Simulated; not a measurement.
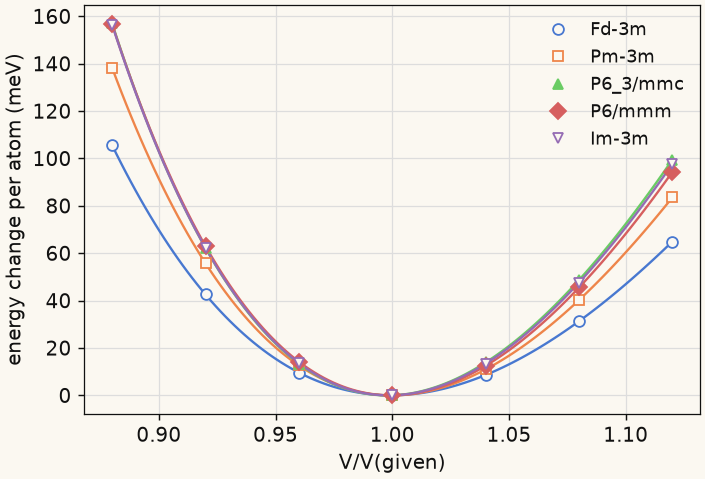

Computed with an electronic-structure code: plane-wave DFT, scalar-relativistic PAW made under PBE with cores redone for the functional, no dispersion; the given relaxed cell is scaled uniformly, energy at zero smearing counts from the unscaled cell, pressure at the given Fermi-Dirac smearing is positive in compression. Level: r2SCAN, no spin polarisation.

- wave cutoff: 500 eV
- smearing width: 0.1 eV

**Figure.** Energy change per atom against V/V(given), with one curve for each structure, for Pd. Each energy curve has its own zero, so the curves don't rank the structures.

Settings that differ: Fd-3m: k mesh 11×11×11; Pm-3m: k mesh 14×14×14; P6_3/mmc: k mesh 15×15×4; P6/mmm: k mesh 9×9×13; Im-3m: k mesh 16×16×16; V(given) differs: Fd-3m 23.63 Å³/atom, Pm-3m 17.35 Å³/atom, P6_3/mmc 14.98 Å³/atom, P6/mmm 15.28 Å³/atom, Im-3m 15.06 Å³/atom.

The fitted equilibrium volumes, smallest first, are P6_3/mmc 14.95, Im-3m 15.04, P6/mmm 15.27, Pm-3m 17.34, Fd-3m 23.62 Å³/atom. The fitted bulk moduli, smallest first, are Fd-3m 77, Pm-3m 136, P6/mmm 174, Im-3m 180, P6_3/mmc 183 GPa.

Cost: 35 timed runs behind this (r2SCAN equation of state) needed 4.7 to 47 s of wall time each (median 9.2 s), on one thread of Intel Xeon Platinum 8259CL (Skylake/Cascade Lake). The hosts were shared with other jobs. The program was a development build.
